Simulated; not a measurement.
```
Ta O
1.0
     3.03177    0.00000    0.00000
    -1.51588    2.62559    0.00000
     0.00000    0.00000    9.82222
Ta O
2 4
Direct
  0.66667 0.33333 0.76222
  0.33333 0.66667 0.23778
  0.33333 0.66667 0.87593
  0.00000 0.00000 0.64807
  0.66667 0.33333 0.12407
  0.00000 0.00000 0.35193
```

Space group P-3m1; a structure generated by program, which may or may not match a known phase.

These are results of an electronic-structure code, DFT PBE+D3(BJ), scalar-relativistic, plane waves, PAW, not measurements.

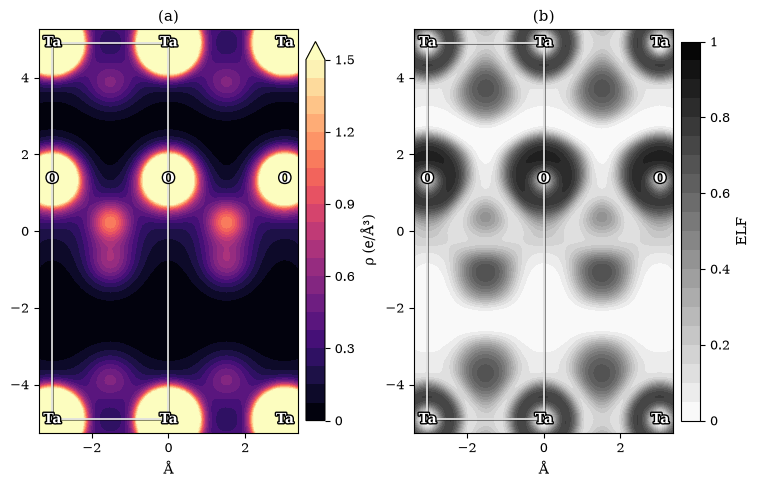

TaO2. (a) valence charge density (pseudo); (b) ELF on the (100) plane of the conventional cell.

What do the fields say about this system?

Answer. The section cuts through Ta and O sites. Atoms just off the plane (Ta, 0.9 Å away and O, 0.9 Å away) can leave unmarked features too. Ta–Ta (3.03 Å): ρ is about 0.25 e/Å³ halfway; the ELF is about 0.15 at the midpoint (no localised pair shows between them). Between the atoms the lowest density in this plane is 0.006 e/Å³. The features right at Ta lie inside the PAW spheres, where the map follows smoothed inner orbitals and isn't to be read closely.

The PBE+D3(BJ) cell relaxation behind this (6 atoms in its input) took 79 s (wall time) on one thread of Intel Xeon at 2.7 GHz, with a peak memory of 0.47 GiB. Launch command: `dft run input.yaml --threads 1 --pin off --max-ram 2560MiB --backend cpu --events-out ev --progress --plain --runs-dir out`. The host was shared, and the program was a development build.
